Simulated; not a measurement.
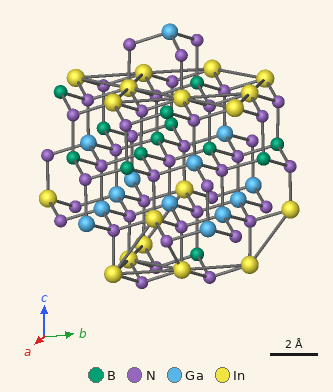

Crystalline InGaBN3 (a generated structure, set up in P1) (coarse preliminary run), before the relaxation. The picture is a ball-and-stick view of the atoms within 5.8 Å of the atom that moves most (axes of the cell of the calculation), seen slightly off an axis.

Case: elements placed on the zinc blende lattice at random.

Theory: DFT PBE, scalar-relativistic, plane waves, PAW.

Input file:
```yaml
crystal:
  lattice:
    - [-4.31858002, -4.31858002, 0.0]
    - [0.0, 4.31858002, 4.31858002]
    - [-4.31858002, 4.31858002, -4.31858002]
  atoms:
    - { symbol: B, position: [0.9935312443, 0.9996775561, 0.9999315524] }
    - { symbol: B, position: [0.4980386566, 0.5067162663, 0.9997696543] }
    - { symbol: B, position: [0.9999327702, 0.4964608591, 0.9992419587] }
    - { symbol: B, position: [0.6630988474, 0.8338948365, 0.3357443325] }
    - { symbol: "N", position: [0.328235317, 0.163276764, 0.921338772] }
    - { symbol: "N", position: [0.8353481204, 0.1700629495, 0.9175252513] }
    - { symbol: "N", position: [0.6672463906, 0.3402597949, 0.5852652985] }
    - { symbol: "N", position: [0.1542803488, 0.3318935245, 0.5854982563] }
    - { symbol: "N", position: [0.4948575243, 0.4961779311, 0.2478913837] }
    - { symbol: "N", position: [0.0046242093, 0.5051312863, 0.2469403821] }
    - { symbol: "N", position: [0.3298207239, 0.6640468953, 0.9177117203] }
    - { symbol: "N", position: [0.8262870531, 0.6658154812, 0.9170731631] }
    - { symbol: "N", position: [0.6634185149, 0.8338393465, 0.5837173724] }
    - { symbol: "N", position: [0.1747748102, 0.8327208331, 0.5828440102] }
    - { symbol: "N", position: [0.4990162167, 0.996411652, 0.2512641257] }
    - { symbol: "N", position: [0.0063905523, 0.0020371319, 0.2508369496] }
    - { symbol: Ga, position: [0.4934390622, 0.9999555346, 0.0011495364] }
    - { symbol: Ga, position: [0.8315675034, 0.1737788278, 0.6657640645] }
    - { symbol: Ga, position: [0.3417294087, 0.1745612896, 0.6653548393] }
    - { symbol: Ga, position: [0.835459896, 0.6727443608, 0.6708569741] }
    - { symbol: In, position: [0.6672890842, 0.3340922876, 0.3335593438] }
    - { symbol: In, position: [0.1740056671, 0.3329435504, 0.3353025913] }
    - { symbol: In, position: [0.3357948664, 0.6679175986, 0.6676621615] }
    - { symbol: In, position: [0.1678119618, 0.8346688746, 0.3325340329] }
  symmetry: { detect: false }
basis:
  ecutwfc: 420
kpoints:
  mp_grid: { grid: [3, 3, 2], shift: [0.0, 0.0, 0.5] }
hamiltonian:
  xc: pbe
scf:
  occupations: { method: gaussian, width: 0.1 }
  lower_state_search: "off"
output:
  forces: true
  stress: true
  eigenvalues: true
relax:
  adjacent_minimum: "off"
  f_tol: 0.04
  max_steps: 50
  cell: { stress_tol: 0.3 }
```

Command:
```bash
dft run input.yaml --threads 4 --pin off --max-ram 9216MiB --backend cpu --events-out ev --progress --plain --runs-dir out
```

**Where does the relaxation end?**

Over 17 accepted moves (20 points after the start) the energy falls by 881 meV per atom. Largest force component: 12 eV/Å at the start, 0.038 eV/Å at the end. Pressure: 41.98 GPa at the start and 0.00 GPa at the end. The line search rejected the trial step at point 15 of the run, counted from 0. At 2 points the geometry stayed and the basis and grid were re-selected for the new cell (energy shift of 10.5 meV per atom at most each time). N12 moves most relative to the cell: 0.81 Å roughly along [−1 2 0]. Largest moves by element: N 0.81 Å, B 0.76 Å, Ga 0.37 Å, In 0.29 Å. Cell: a 6.107 → 6.416 Å (+5.1 %), b 6.107 → 6.671 Å (+9.2 %), c 7.480 → 7.544 Å (+0.9 %), α 90.0° → 92.3°, β 90.0° → 86.7°, γ 120.0° → 120.5°. Volume +15.0 %. Among the contacts that change: B3–N12 1.916 → 3.463 Å, B2–N5 1.909 → 3.375 Å, B1–N6 1.844 → 2.991 Å, N11–Ga17 1.883 → 2.856 Å. Bonds break, among them: B1–N6 (1.84 → 2.99 Å), B2–N5 (1.91 → 3.38 Å), B3–N12 (1.92 → 3.46 Å), N11–Ga17 (1.88 → 2.86 Å). Among the angles between lasting bonds that change: B2–N11–B3 110.0° → 132.8°, B3–N6–Ga18 108.9° → 131.4°, In21–N9–In22 108.8° → 86.7°. The space group stays P1 (No. 1). Cost: 4 min on 4 threads of Arm Neoverse V2, on a shared host, peak memory 1 GiB.

Step by step:

| step | E − E(0), meV/atom | largest force component, eV/Å | pressure, GPa | volume, Å³/atom | note |
| --- | --- | --- | --- | --- | --- |
| 0 | 0.00 | 11.9927 | 41.98 | 10.068 |  |
| 1 | -470.21 | 5.8936 | 12.67 | 10.650 |  |
| 2 | -677.69 | 1.8031 | 6.04 | 10.693 |  |
| 3 | -728.11 | 1.7584 | 2.67 | 10.845 |  |
| 4 | -774.24 | 1.1947 | 1.04 | 10.960 |  |
| 5 | -797.32 | 1.0145 | 0.68 | 11.086 |  |
| 6 | -813.97 | 1.1732 | 0.36 | 11.239 |  |
| 7 | -824.53 | 1.1504 | -0.43 | 11.357 |  |
| 8 | -831.66 | 0.6564 | -1.40 | 11.356 |  |
| 9 | -840.99 | 0.9041 | 1.51 | 11.250 |  |
| 10 | -856.13 | 0.9821 | 0.85 | 11.359 |  |
| 11 | -865.35 | 0.9364 | 0.31 | 11.464 |  |
| 12 | -867.15 | 0.3316 | 0.30 | 11.473 |  |
| 13 | -869.47 | 0.1669 | 0.00 | 11.489 |  |
| 14 | -869.65 | 0.0678 | -0.05 | 11.489 |  |
| 15 | -869.65 | 0.0897 | 0.00 | 11.486 | rejected |
| 16 | -869.69 | 0.0067 | -0.01 | 11.487 |  |
| 17 | -880.23 | 0.0146 | 1.07 | 11.487 | same geometry, new basis |
| 18 | -880.32 | 0.0848 | 0.06 | 11.578 |  |
| 19 | -880.43 | 0.0378 | 0.00 | 11.575 |  |
| 20 | -880.71 | 0.0380 | 0.00 | 11.575 | same geometry, new basis |

Final geometry:

```xyz
24
Lattice="-4.5976 -4.4718 -0.1844 0.0335 4.6227 4.8089 -4.4874 4.1772 -4.3969" Properties=species:S:1:pos:R:3 pbc="T T T"
B    -4.6538   -0.0823    4.1292
B    -2.5927    0.6255    2.8091
B    -0.2593    1.8216    2.0521
B    -4.5442    2.1922    2.5398
N    -5.4132    3.0929   -3.9732
N    -7.9948    1.1707   -2.9164
N    -5.7059    1.2308   -1.1636
N    -3.3390    3.1157   -1.1197
N    -3.4808    1.2619    1.7376
N    -0.8946    3.0441    1.4865
N    -5.6759    5.1741   -1.4675
N    -7.7275    3.9057   -0.6007
N    -5.5259    3.1063    1.6222
N    -3.3325    5.6799    1.3004
N    -3.6515    3.1526    3.5278
N    -5.3390    1.0875    3.4459
Ga   -2.5366   -2.0840    0.1334
Ga   -6.7565   -0.1462   -2.2016
Ga   -4.5179    2.2412   -2.4204
Ga   -6.7591    2.3663    0.1267
In   -4.5173    0.0368    0.1561
In   -2.1341    1.9312    0.1558
In   -4.5321    4.3629    0.1419
In   -2.2147    4.3548    2.5135
```

The end point in the same view:

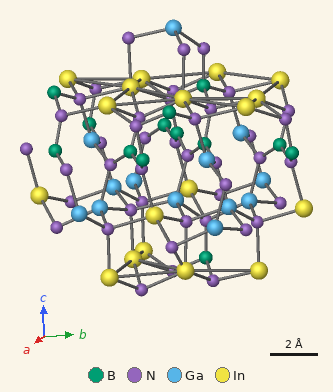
